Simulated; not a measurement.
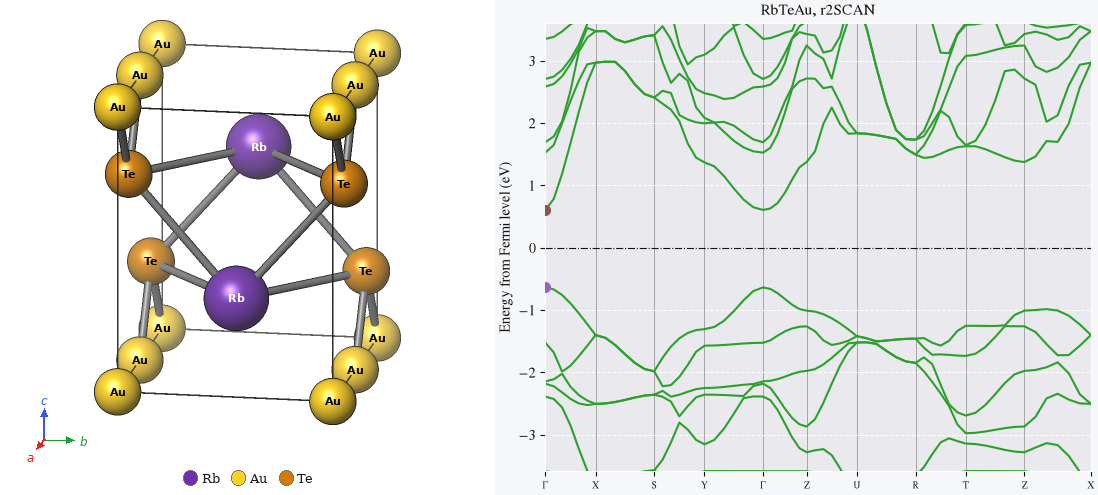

Write a caption that states what the plot shows.

Band structure of RbTeAu, space group Pmma (No. 51), 6 atoms in the cell, a structure borrowed from another compound, beside the structure. Computed with an electronic-structure code: DFT with r2SCAN, PAW plane waves, no spin polarisation, 4×5×4 k mesh, 500 eV cutoff. Energies are counted from the Fermi level. The path runs straight from each named point to the next. The path has few k points, so lines between them are rough.

The material is gapped. The gap along this path is 1.24 eV and direct: both edges lie at Γ. The top valence level at Γ is a single band, not degenerate (spin aside). The top valence band spans 1.3 eV and the lowest conduction band 2.4 eV. The direct gaps are 3.26 eV at U, 2.88 eV at T and 4.37 eV at X.

The structure was built from a prototype or by substitution, so it need not be a known phase. The atoms aren't at rest in this cell (largest force 0.6 eV/Å), so the relaxed material can differ. Spin-orbit coupling is left out, which matters for Au and Te.

Timing: the run behind this (6 atoms in its input) needed 2.3 min of wall time on one thread (processor not recorded). The program was a development build.
